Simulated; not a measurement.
Geometry relaxation, with input and output: Cu (part 1 of 2)

The run: geometry relaxation of Cu (3 atoms in the cell). Method and program: DFT, PBE, PAW with the program's default frozen-core files, scalar-relativistic, no spin polarisation.

The structure was built on a prototype by a generator; it need not be a known phase. Its volume is 1.03 times that of the source entry. It belongs to a series of runs on one base structure; here: omega relaxed under pressure, PAW files. Figures and captions count atoms from 1; the log counts them from 0 in places.

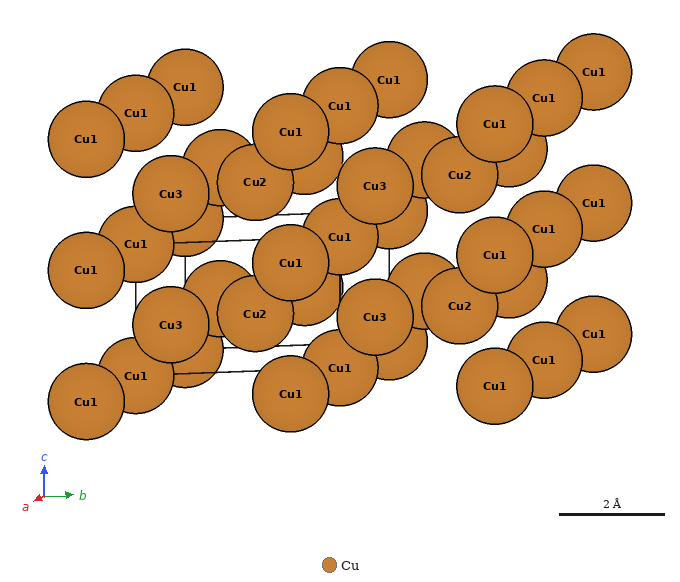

**Figure 1.** The input geometry (spheres-only view of the cell of the calculation, repeated 2 × 2 × 2, seen slightly off an axis; atoms are numbered from 1 in the order of the input).

## Summary

```tsv
quantity	value
outcome	converged
space group (tolerance 0.01 Å)	P6/mmm (191)
electrons treated	57
free energy	−19875.2807 eV
Fermi energy	15.530 eV
pressure	−3.71 GPa
final volume	37.62 Å³
largest force (length of the vector) at the end	under 0.001 eV/Å
final cell	a = 4.171 Å, b = 4.171 Å, c = 2.497 Å, α = 90.00°, β = 90.00°, γ = 120.00°
hardware	2 threads of Intel Xeon (Sapphire Rapids), 16 GiB of memory available, shared host
wall time	12 s (CPU time 23 s)
peak memory	0.45 GiB
```

## Input
```yaml
crystal:
  lattice:
    - [4.0970194071, 0.0, 0.0]
    - [-2.0485097036, 3.5481228864, 0.0]
    - [0.0, 0.0, 2.5401520324]
  atoms:
    - { symbol: Cu, position: [0.0, 0.0, 0.0] }
    - { symbol: Cu, position: [0.3333333333, 0.6666666667, 0.5] }
    - { symbol: Cu, position: [0.6666666667, 0.3333333333, 0.5] }
kpoints:
  mp_grid: { grid: [9, 9, 12] }
scf:
  occupations: { method: fermi_dirac, width: 0.05 }
hamiltonian:
  xc: pbe
  pseudopotentials: { kind: paw }
output:
  forces: true
  stress: true
  eigenvalues: true
  write_density: true
  write_potential: true
  elf: true
  volumetric_format: npy
relax:
  f_tol: 0.005
  max_steps: 40
  cell: { p_target: -3.7, stress_tol: 0.03 }
```

Launched with:
```bash
dft run input.yaml --threads 2 --pin off --max-ram 5120MiB --backend cpu --events-out ev --progress --plain --runs-dir out
```

## The program's output
```
Engine: dft, x86_64-unknown-linux-gnu
Pseudopotentials: kind: paw
Pseudopotential: Cu, paw, valence charge 19, recommended cutoff 420 eV (normal), Cu.paw
Functional definition: PBE
  parameter kappa = 0.804
  parameter beta = 0.06672455060314922
  exchange = pbe_x(kappa = kappa, mu = beta*pi^2/3)
  correlation = pbe_c(beta = beta)
Crystal: 3 atoms, lattice volume = 36.925 Å³
Basis set: ecut = 420 eV, 705 PW (Γ), exchange–correlation on 60×60×36 points (8 copies of the dense FFT grid, shifted against one another)
Bands: 35, of which v1, the nominal top of the filled ones, is band 29 counted from 1 (28 counted from 0)
Symmetry: 24 space group operations
Space group: P6/mmm (ITA 191), of the structure as read, at distance tolerance 3.3e-5 Å
k-points: 84 of 972
Non-local potential: Cu, projectors of the file, l = 0: 3, l = 1: 2, l = 2: 3, l = 3: 1
PAW form: soft (Blöchl's): semilocal exchange-correlation on the pseudo side does not see the compensation charge
PAW one-centre angular grid: Cu, 590 points (default); XC on 64 Gauss nodes
Initial density: superposition of atomic densities (neutral atoms: chi_scale 0, normalization atom), corrected by the library's trained network
Initial wavefunctions: pseudopotential atomic-orbital guess
Functional: x = pbe(κ = 0.804, μ = 0.2195149727645171), c = pbe(β = 0.06672455060314922)
SCF iter   1: F=—  HF=-19875.271937 eV  |F-HF|=—  |Δ(HF+E_count)|=         —  Δρ=3.26e-3  dr2=3.36e-3  ethr=1.77e-3  ⟨swp⟩=5.7  Hψ=10076  notcnv=0  defer=20
preconditioner: auto → none  [metal: Δε(μ)=0.032 eV  Ē_g=10.541 eV  σ=0.050 eV  W_gap=0.16  n_scr=8 (ndim 8)  ℏωp=35.1 eV  f_vac=0.000  D(μ)=0.95/eV (n_scr^D=6)  sad-step TF]
SCF iter   2: F=—  HF=-19875.272167 eV  |F-HF|=—  |Δ(HF+E_count)|=   2.30e-4  Δρ=1.86e-3  dr2=1.36e-3  ethr=5.89e-6  ⟨swp⟩=2.0  Hψ=5099  notcnv=0  defer=26
SCF iter   3: F=—  HF=-19875.272069 eV  |F-HF|=—  |Δ(HF+E_count)|=   9.74e-5  Δρ=8.27e-4  dr2=1.38e-4  ethr=2.39e-6  ⟨swp⟩=2.2  Hψ=4174  notcnv=0  defer=26
SCF iter   4: F=—  HF=-19875.272032 eV  |F-HF|=—  |Δ(HF+E_count)|=   3.79e-5  Δρ=9.70e-5  dr2=1.47e-6  ethr=2.42e-7  ⟨swp⟩=2.0  Hψ=4180  notcnv=0  defer=26
SCF iter   5: F=—  HF=-19875.272032 eV  |F-HF|=—  |Δ(HF+E_count)|=   6.66e-7  Δρ=3.05e-5  dr2=8.63e-8  ethr=2.58e-9  ⟨swp⟩=2.2  Hψ=4555  notcnv=0  defer=26
SCF iter   6: F=-19875.272032 eV  HF=-19875.272032 eV  |F-HF|=9.99e-8  |Δ(HF+E_count)|=   1.35e-7  Δρ=1.63e-5  dr2=5.33e-8  ethr=1.51e-10  ⟨swp⟩=11.2  Hψ=21037  notcnv=0
SCF 1 converged in 6 iterations: F = -19875.272032 eV  dr2 = 5.33e-8
  greatest PAW one-centre occupation: 1.000 electrons in one spin orbital (limit 2), on the Cu atom at site 0 (counted from 0), in its partial waves of l = 0
relax step   1: F+E_penalty+E_count = -19875.27203224 eV  Δ(F+E_penalty+E_count) = +0.000e0 eV  max|allowed force component| = 2.159e-17 eV/Å  Δτ_max = 0.0000 Å  P = -1.226 GPa  Ω = 36.925 Å³  (6 SCF iters, dr2 threshold 1.00e-7 eV, accepted)
Crystal: 3 atoms, lattice volume = 37.243 Å³
Initial density: handed on by an earlier stage of this run
Initial wavefunctions: those handed on with the density
iter 1 solved again at ethr=4.74e-6 eV; its pass at ethr=3.10e-3 eV (dr2=2.70e-3 eV) is discarded
SCF iter   1: F=—  HF=-19875.281222 eV  |F-HF|=—  |Δ(HF+E_count)|=         —  Δρ=3.42e-3  dr2=2.71e-3  ethr=4.74e-6  ⟨swp⟩=1.6  Hψ=13313  notcnv=0
preconditioner: auto → none  [metal: Δε(μ)=0.016 eV  Ē_g=10.486 eV  σ=0.050 eV  W_gap=0.08  n_scr=8 (ndim 8)  ℏωp=35.0 eV  f_vac=0.000  D(μ)=0.93/eV (n_scr^D=6)]
SCF iter   2: F=—  HF=-19875.280666 eV  |F-HF|=—  |Δ(HF+E_count)|=   5.56e-4  Δρ=4.30e-4  dr2=2.30e-5  ethr=4.74e-6  ⟨swp⟩=2.1  Hψ=3980  notcnv=0
SCF iter   3: F=—  HF=-19875.280643 eV  |F-HF|=—  |Δ(HF+E_count)|=   2.30e-5  Δρ=2.49e-4  dr2=1.43e-5  ethr=4.04e-8  ⟨swp⟩=2.1  Hψ=5305  notcnv=0
iter 4 did not close the SCF: its close was put off for the readings that it lacked (scf_convergence_deferred on its scf_iter line)
SCF iter   4: F=-19875.280640 eV  HF=-19875.280640 eV  |F-HF|=1.17e-7  |Δ(HF+E_count)|=   3.08e-6  Δρ=2.74e-5  dr2=7.61e-8  ethr=2.50e-8  ⟨swp⟩=2.3  Hψ=3923  notcnv=0
iter 5 did not close the SCF: its close was put off for the readings that it lacked (scf_convergence_deferred on its scf_iter line)
SCF iter   5: F=-19875.280640 eV  HF=-19875.280640 eV  |F-HF|=1.28e-9  |Δ(HF+E_count)|=   1.48e-7  Δρ=2.89e-6  dr2=1.71e-9  ethr=1.33e-10  ⟨swp⟩=2.0  Hψ=5162  notcnv=0
SCF iter   6: F=-19875.280640 eV  HF=-19875.280640 eV  |F-HF|=2.95e-10  |Δ(HF+E_count)|=  6.18e-11  Δρ=1.01e-6  dr2=2.00e-10  ethr=3.00e-12  ⟨swp⟩=5.0  Hψ=15706  notcnv=0
SCF 2 converged in 6 iterations: F = -19875.280640 eV  dr2 = 2.00e-10
relax step   2: F+E_penalty+E_count = -19875.28064023 eV  Δ(F+E_penalty+E_count) = -8.608e-3 eV  max|allowed force component| = 1.234e-17 eV/Å  Δτ_max = 0.0000 Å  P = -2.433 GPa  Ω = 37.243 Å³  energy of the carried Pulay correction = -2.258e-4 eV  (6 SCF iters, dr2 threshold 3.00e-7 eV, accepted)
Crystal: 3 atoms, lattice volume = 37.523 Å³
Basis set: ecut = 420 eV, 723 PW (Γ), exchange–correlation on 60×60×36 points (8 copies of the dense FFT grid, shifted against one another)
iter 1 solved again at ethr=4.46e-6 eV; its pass at ethr=3.10e-3 eV (dr2=2.54e-3 eV) is discarded
SCF iter   1: F=—  HF=-19875.283071 eV  |F-HF|=—  |Δ(HF+E_count)|=         —  Δρ=3.38e-3  dr2=2.55e-3  ethr=4.46e-6  ⟨swp⟩=2.0  Hψ=15595  notcnv=0
preconditioner: auto → none  [metal: Δε(μ)=0.047 eV  Ē_g=10.437 eV  σ=0.050 eV  W_gap=0.23  n_scr=8 (ndim 8)  ℏωp=34.8 eV  f_vac=0.000  D(μ)=0.82/eV (n_scr^D=6)]
SCF iter   2: F=—  HF=-19875.282539 eV  |F-HF|=—  |Δ(HF+E_count)|=   5.32e-4  Δρ=5.79e-4  dr2=4.55e-5  ethr=4.46e-6  ⟨swp⟩=2.1  Hψ=3934  notcnv=0
SCF iter   3: F=—  HF=-19875.282525 eV  |F-HF|=—  |Δ(HF+E_count)|=   1.31e-5  Δρ=2.64e-4  dr2=1.28e-5  ethr=7.98e-8  ⟨swp⟩=2.0  Hψ=4275  notcnv=0
iter 4 did not close the SCF: its close was put off for the readings that it lacked (scf_convergence_deferred on its scf_iter line)
SCF iter   4: F=-19875.282523 eV  HF=-19875.282523 eV  |F-HF|=1.52e-8  |Δ(HF+E_count)|=   2.09e-6  Δρ=2.50e-5  dr2=8.97e-8  ethr=2.25e-8  ⟨swp⟩=2.3  Hψ=4228  notcnv=0
iter 5 did not close the SCF: its close was put off for the readings that it lacked (scf_convergence_deferred on its scf_iter line)
SCF iter   5: F=-19875.282523 eV  HF=-19875.282523 eV  |F-HF|=7.88e-8  |Δ(HF+E_count)|=   1.26e-7  Δρ=1.72e-5  dr2=5.48e-8  ethr=1.57e-10  ⟨swp⟩=2.0  Hψ=5335  notcnv=0
SCF iter   6: F=-19875.282523 eV  HF=-19875.282523 eV  |F-HF|=4.96e-9  |Δ(HF+E_count)|=   1.46e-8  Δρ=4.78e-6  dr2=3.84e-9  ethr=9.61e-11  ⟨swp⟩=5.5  Hψ=17496  notcnv=0
SCF 3 converged in 6 iterations: F = -19875.282523 eV  dr2 = 3.84e-9
relax step   3: F+E_penalty+E_count = -19875.28252347 eV  Δ(F+E_penalty+E_count) = -1.883e-3 eV  max|allowed force component| = 6.630e-17 eV/Å  Δτ_max = 0.0000 Å  P = -3.399 GPa  Ω = 37.523 Å³  energy of the carried Pulay correction = -4.277e-4 eV  (6 SCF iters, dr2 threshold 3.00e-7 eV, accepted)
Crystal: 3 atoms, lattice volume = 37.630 Å³
iter 1 solved again at ethr=4.43e-7 eV; its pass at ethr=3.10e-3 eV (dr2=2.53e-4 eV) is discarded
SCF iter   1: F=—  HF=-19875.280168 eV  |F-HF|=—  |Δ(HF+E_count)|=         —  Δρ=1.02e-3  dr2=2.55e-4  ethr=4.43e-7  ⟨swp⟩=2.0  Hψ=12764  notcnv=0
preconditioner: auto → none  [metal: Δε(μ)=0.038 eV  Ē_g=10.403 eV  σ=0.050 eV  W_gap=0.19  n_scr=8 (ndim 8)  ℏωp=34.8 eV  f_vac=0.000  D(μ)=0.84/eV (n_scr^D=6)]
SCF iter   2: F=—  HF=-19875.280127 eV  |F-HF|=—  |Δ(HF+E_count)|=   4.10e-5  Δρ=8.98e-5  dr2=1.68e-6  ethr=4.43e-7  ⟨swp⟩=2.2  Hψ=4020  notcnv=0
SCF iter   3: F=—  HF=-19875.280125 eV  |F-HF|=—  |Δ(HF+E_count)|=   1.98e-6  Δρ=5.75e-5  dr2=1.03e-6  ethr=2.94e-9  ⟨swp⟩=2.4  Hψ=5112  notcnv=0
iter 4 did not close the SCF: its close was put off for the readings that it lacked (scf_convergence_deferred on its scf_iter line)
SCF iter   4: F=-19875.280125 eV  HF=-19875.280125 eV  |F-HF|=6.69e-9  |Δ(HF+E_count)|=   2.56e-7  Δρ=6.67e-6  dr2=5.76e-9  ethr=1.81e-9  ⟨swp⟩=2.1  Hψ=4015  notcnv=0
iter 5 did not close the SCF: its close was put off for the readings that it lacked (scf_convergence_deferred on its scf_iter line)
SCF iter   5: F=-19875.280125 eV  HF=-19875.280125 eV  |F-HF|=6.08e-10  |Δ(HF+E_count)|=   1.29e-8  Δρ=1.97e-6  dr2=6.33e-10  ethr=1.01e-11  ⟨swp⟩=2.0  Hψ=5332  notcnv=0
SCF iter   6: F=-19875.280125 eV  HF=-19875.280125 eV  |F-HF|=7.64e-11  |Δ(HF+E_count)|=  8.73e-11  Δρ=5.49e-7  dr2=5.61e-11  ethr=1.11e-12  ⟨swp⟩=5.0  Hψ=15592  notcnv=0
SCF 4 converged in 6 iterations: F = -19875.280125 eV  dr2 = 5.61e-11
relax step   4: F+E_penalty+E_count = -19875.28012480 eV  Δ(F+E_penalty+E_count) = +2.399e-3 eV  max|allowed force component| = 1.542e-17 eV/Å  Δτ_max = 0.0000 Å  P = -3.728 GPa  Ω = 37.630 Å³  energy of the carried Pulay correction = -5.005e-4 eV  (6 SCF iters, dr2 threshold 3.00e-7 eV, accepted)
Crystal: 3 atoms, lattice volume = 37.621 Å³
iter 1 solved again at ethr=3.32e-9 eV; its pass at ethr=3.10e-3 eV (dr2=1.89e-6 eV) is discarded
SCF iter   1: F=—  HF=-19875.280336 eV  |F-HF|=—  |Δ(HF+E_count)|=         —  Δρ=8.87e-5  dr2=1.90e-6  ethr=3.32e-9  ⟨swp⟩=2.0  Hψ=12601  notcnv=0
preconditioner: auto → none  [metal: Δε(μ)=0.038 eV  Ē_g=10.399 eV  σ=0.050 eV  W_gap=0.19  n_scr=8 (ndim 8)  ℏωp=34.8 eV  f_vac=0.000  D(μ)=0.84/eV (n_scr^D=6)]
SCF iter   2: F=—  HF=-19875.280346 eV  |F-HF|=—  |Δ(HF+E_count)|=   1.07e-5  Δρ=8.79e-6  dr2=1.35e-8  ethr=3.32e-9  ⟨swp⟩=2.1  Hψ=3985  notcnv=0
iter 3 did not close the SCF: its close was put off for the readings that it lacked (scf_convergence_deferred on its scf_iter line)
SCF iter   3: F=-19875.280346 eV  HF=-19875.280346 eV  |F-HF|=5.76e-9  |Δ(HF+E_count)|=   1.77e-8  Δρ=5.68e-6  dr2=9.34e-9  ethr=2.36e-11  ⟨swp⟩=2.1  Hψ=5339  notcnv=0
iter 4 did not close the SCF: its close was put off for the readings that it lacked (scf_convergence_deferred on its scf_iter line)
SCF iter   4: F=-19875.280346 eV  HF=-19875.280346 eV  |F-HF|=8.00e-11  |Δ(HF+E_count)|=   2.12e-9  Δρ=6.84e-7  dr2=5.09e-11  ethr=1.64e-11  ⟨swp⟩=2.1  Hψ=3755  notcnv=0
iter 5 did not close the SCF: its close was put off for the readings that it lacked (scf_convergence_deferred on its scf_iter line)
SCF iter   5: F=-19875.280346 eV  HF=-19875.280346 eV  |F-HF|=3.64e-12  |Δ(HF+E_count)|=  1.13e-10  Δρ=6.35e-8  dr2=6.89e-13  ethr=1.00e-12  ⟨swp⟩=1.0  Hψ=2940  notcnv=0
SCF iter   6: F=-19875.280346 eV  HF=-19875.280346 eV  |F-HF|=3.64e-12  |Δ(HF+E_count)|=  3.64e-12  Δρ=3.19e-8  dr2=1.76e-13  ethr=1.00e-12  ⟨swp⟩=4.0  Hψ=13230  notcnv=0
SCF 5 converged in 6 iterations: F = -19875.280346 eV  dr2 = 1.76e-13
relax step   5: F+E_penalty+E_count = -19875.28034635 eV  Δ(F+E_penalty+E_count) = -2.215e-4 eV  max|allowed force component| = 3.855e-17 eV/Å  Δτ_max = 0.0000 Å  P = -3.700 GPa  Ω = 37.621 Å³  energy of the carried Pulay correction = -4.942e-4 eV  (6 SCF iters, accepted)
Initial wavefunctions: pseudopotential atomic-orbital guess (no wavefunctions were taken with the density)
iter 1 solved again at ethr=1.05e-8 eV; its pass at ethr=3.10e-3 eV (dr2=6.01e-6 eV) is discarded
SCF iter   1: F=—  HF=-19875.279991 eV  |F-HF|=—  |Δ(HF+E_count)|=         —  Δρ=8.25e-4  dr2=5.59e-6  ethr=1.05e-8  ⟨swp⟩=3.1  Hψ=18711  notcnv=0
SCF iter   2: F=—  HF=-19875.280538 eV  |F-HF|=—  |Δ(HF+E_count)|=   5.47e-4  Δρ=4.12e-4  dr2=1.40e-6  ethr=9.81e-9  ⟨swp⟩=1.0  Hψ=2940  notcnv=0
SCF iter   3: F=—  HF=-19875.280718 eV  |F-HF|=—  |Δ(HF+E_count)|=   1.80e-4  Δρ=6.05e-6  dr2=5.60e-9  ethr=2.45e-9  ⟨swp⟩=1.8  Hψ=3190  notcnv=0
SCF iter   4: F=—  HF=-19875.280718 eV  |F-HF|=—  |Δ(HF+E_count)|=   5.73e-9  Δρ=1.63e-6  dr2=5.05e-10  ethr=9.83e-12  ⟨swp⟩=2.3  Hψ=4750  notcnv=0
SCF iter   5: F=—  HF=-19875.280718 eV  |F-HF|=—  |Δ(HF+E_count)|=  1.16e-10  Δρ=2.11e-7  dr2=4.41e-12  ethr=1.00e-12  ⟨swp⟩=2.0  Hψ=4104  notcnv=0
SCF iter   6: F=-19875.280718 eV  HF=-19875.280718 eV  |F-HF|=0.00e0  |Δ(HF+E_count)|=  1.82e-11  Δρ=1.37e-7  dr2=3.39e-12  ethr=1.00e-12  ⟨swp⟩=5.0  Hψ=12258  notcnv=0
SCF 6 converged in 6 iterations: F = -19875.280718 eV  dr2 = 3.39e-12
relax step   6: F+E_penalty+E_count = -19875.28071781 eV  Δ(F+E_penalty+E_count) = -3.715e-4 eV  max|allowed force component| = 4.780e-17 eV/Å  Δτ_max = 0.0000 Å  P = -3.710 GPa  Ω = 37.621 Å³  stress off target by 2.15e-2 GPa  SCF on the basis re-selected at this cell (its energy is not comparable with the rows above)  (6 SCF iters)
```

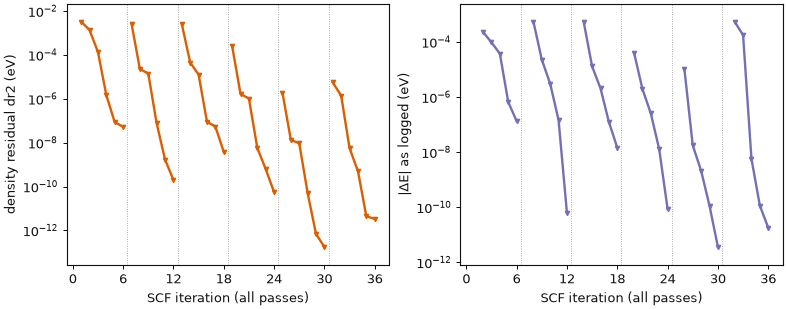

**Figure 2.** Convergence of the self-consistent field: density residual dr2 and size of the energy change against the SCF iteration. The dotted lines part the SCF passes of the relaxation: geometry steps, rejected trials and re-solves on a re-selected basis. The 6 passes take 6 iterations each, 36 in all.

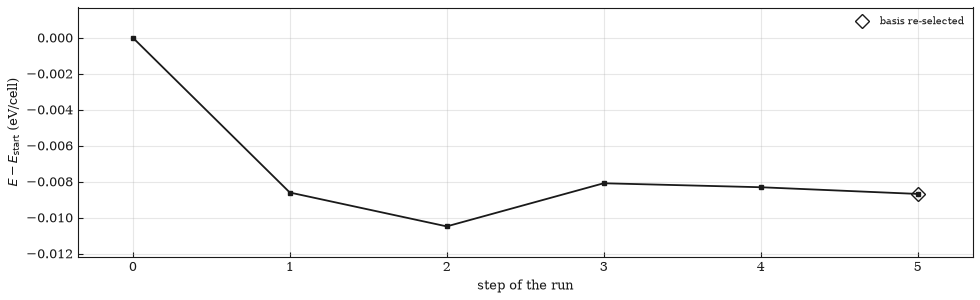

**Figure 3.** Progress of the relaxation, step by step (the first geometry is step 0 here and step 1 in the log).
